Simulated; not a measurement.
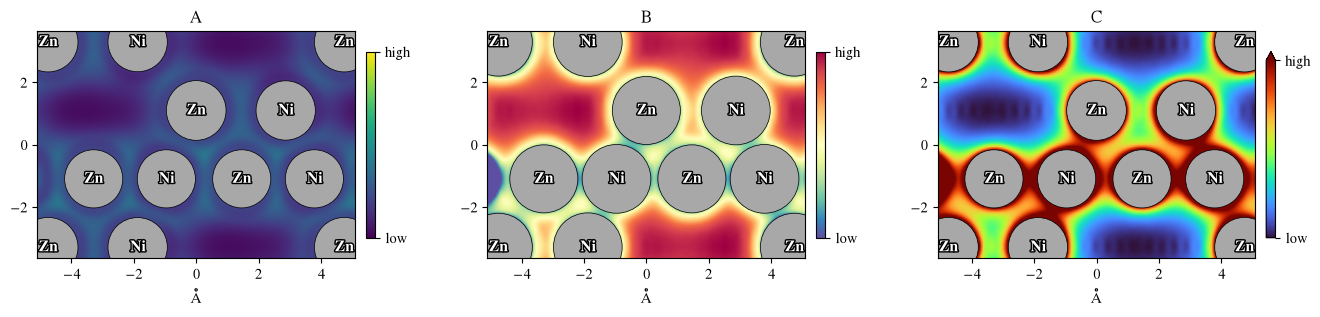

ZnNi: 3 fields on the (110) plane of the conventional cell, with unlabelled colour scales. Grey discs cover the atomic cores.

Space group P6₃mc; a generated structure, not necessarily the stable one; computed without spin polarisation.

Level of theory: DFT PBE, scalar-relativistic, plane waves, PAW.

> Match the panels to the quantities (electron localisation function, electrostatic potential energy of an electron and valence pseudo-density).

Panel A: electron localisation function. Panel B: electrostatic potential energy of an electron (low next to the atoms, rising into the space between them). Panel C: valence pseudo-density. From the grid: Zn–Ni (2.33 Å): ρ at the midpoint is about 0.4 e/Å³; the ELF is about 0.25 at the midpoint: no localised pair shows between them. Ni–Ni (2.38 Å): the density is about 0.39 e/Å³ at the midpoint; the ELF is about 0.25 at the midpoint: no localised pair shows between them.

Time and hardware: a run of the PBE cell relaxation behind this (8 atoms in its input) took 7.7 min (wall time) on 2 threads of Intel Xeon Platinum 8488C (Sapphire Rapids). The host was shared with other jobs. The program was a development build.
